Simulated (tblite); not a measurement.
## Single-point calculation, with input and output: WSe2

The run: single-point calculation of WSe2 (R3m, 3 atoms in the cell). Method and program: GFN2-xTB tight binding on a periodic cluster of cells at the zone centre (tblite 0.8.0).

The structure was built on a prototype by a generator. The geometry comes from this level: r2scan-rvv10 (a point of a series of volumes). It belongs to a series of runs on one base structure; here: volume +12%.

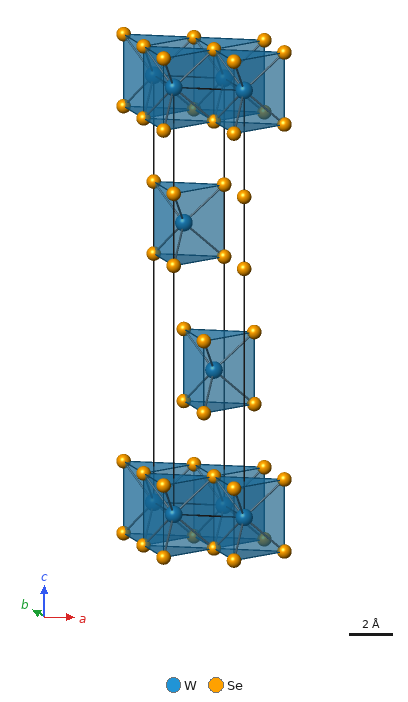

Figure 1. The structure (polyhedral view of the cell 3 times as large as that of the calculation, set on its symmetry axes, seen slightly off an axis; polyhedra are completed across the faces of the cell).

Input
```python
import json
from ase import Atoms
from ase.build import make_supercell
from ase.units import Bohr, GPa, Hartree
from tblite.interface import Calculator

atoms = Atoms(['W', 'Se', 'Se'],
              cell=[[1.714638, 0.989947, 6.832957], [-1.714638, 0.989947, 6.832957], [-0.0, -1.979894, 6.832957]],
              scaled_positions=[[-1.8e-05, -1.8e-05, -1.8e-05], [0.41765, 0.41765, 0.41765], [0.249035, 0.249035, 0.249035]],
              pbc=True)
cluster = make_supercell(atoms, [[0, 3, -3], [3, -3, 0], [-1, -1, -1]])
calc = Calculator('GFN2-xTB', cluster.numbers, cluster.positions / Bohr, lattice=cluster.cell[:] / Bohr, periodic=cluster.pbc)
calc.set('temperature', 0.02 / Hartree)
calc.set('max-iter', 150)
res = calc.singlepoint()
levels = res.get('orbital-energies') * Hartree
nv = round(res.get('orbital-occupations').sum() / 2)
cells = len(cluster) // len(atoms)
out = {'energy_per_cell': res.get('energy') * Hartree / cells, 'homo': levels[nv - 1], 'lumo': levels[nv],
       'stress': (-res.get('virial') * Hartree / cluster.get_volume() / GPa).tolist(), 'charges': res.get('charges')[:len(atoms)].tolist(), 'electrons': 2 * nv / cells}
json.dump(out, open('results.json', 'w'))
for key, value in out.items():
    print(key, value)
```

Machine: 1 thread of Arm Neoverse V1, 24 GiB of memory available, shared host.

Launch command:
```bash
python run.py
```

The program's output
```
------------------------------------------------------------
  cycle        total energy    energy error   density error
------------------------------------------------------------
      1     -238.4508162190  -2.3896440E+02   5.8841860E-01
      2     -96.37611960835   1.4207470E+02   3.3275704E+00
      3     -238.6187705202  -1.4224265E+02   1.7232888E-01
      4     -218.7624071204   1.9856363E+01   5.5954067E-01
      5     -243.6515143334  -2.4889107E+01   1.1104809E-01
      6     -243.3699051415   2.8160919E-01   8.5935645E-02
      7     -243.5318705140  -1.6196537E-01   5.4886715E-02
      8     -243.5866362266  -5.4765713E-02   5.2778810E-02
      9     -243.8224869714  -2.3585074E-01   1.9117849E-02
     10     -243.8268409697  -4.3539982E-03   1.4704723E-02
     11     -243.8352942215  -8.4532518E-03   1.2524828E-02
     12     -243.8412619467  -5.9677252E-03   8.0050085E-03
     13     -243.8431016366  -1.8396899E-03   6.5285704E-03
     14     -243.8447343098  -1.6326732E-03   4.1708718E-03
     15     -243.8455302161  -7.9590629E-04   2.6452769E-03
     16     -243.8457264120  -1.9619595E-04   1.5590207E-03
     17     -243.8457544631  -2.8051092E-05   1.4648207E-03
     18     -243.8457775952  -2.3132109E-05   1.3617387E-03
     19     -243.8457493319   2.8263278E-05   1.5249456E-03
     20     -243.8456173203   1.3201160E-04   2.0705189E-03
     21     -243.8454062793   2.1104103E-04   2.4856734E-03
     22     -243.8453344050   7.1874304E-05   2.4921708E-03
     23     -243.8453511893  -1.6784274E-05   2.2464975E-03
     24     -243.8455400805  -1.8889120E-04   2.0396989E-03
     25     -243.8457577562  -2.1767573E-04   1.2821925E-03
     26     -243.8458060184  -4.8262226E-05   1.1031159E-03
     27     -243.8459297026  -1.2368418E-04   9.4858351E-04
     28     -243.8459700924  -4.0389823E-05   2.7430576E-04
     29     -243.8459712386  -1.1462143E-06   1.9748228E-04
     30     -243.8459710793   1.5936175E-07   1.4891704E-04
     31     -243.8459717444  -6.6507931E-07   5.0282709E-05
     32     -243.8459717640  -1.9617488E-08   4.6030054E-05
     33     -243.8459717251   3.8910514E-08   5.7968631E-05
     34     -243.8459716306   9.4456027E-08   6.7293275E-05
     35     -243.8459717039  -7.3320479E-08   5.3896008E-05
     36     -243.8459716491   5.4857054E-08   6.8797446E-05
     37     -243.8459717728  -1.2369398E-07   3.6589878E-05
     38     -243.8459717986  -2.5802848E-08   2.1882923E-05
     39     -243.8459718186  -1.9999732E-08   2.2947472E-05
     40     -243.8459718379  -1.9362545E-08   1.4690681E-05
------------------------------------------------------------

 total:                                  12.908 sec
energy_per_cell -245.75506926552492
homo -9.66409901982782
lumo -8.969089914551075
stress [[-3.8212541587814166, 2.5730101129560313e-06, -2.4814127244229447e-08], [2.573010112884208e-06, -3.8212754636648407, -2.45967031437034e-08], [-2.481412722554314e-08, -2.459670299318986e-08, -7.978777596316272]]
charges [0.08753169496439184, -0.04464911367697372, -0.042855470092878455]
electrons 18.0
```

Key numbers

```csv
quantity,value
outcome,converged
space group (tolerance 0.01 Å),R3m (160)
electrons treated,18
total energy,−245.7551 eV
band gap,0.70 eV
pressure,−5.21 GPa
wall time,14 s
peak memory,0.16 GiB
```
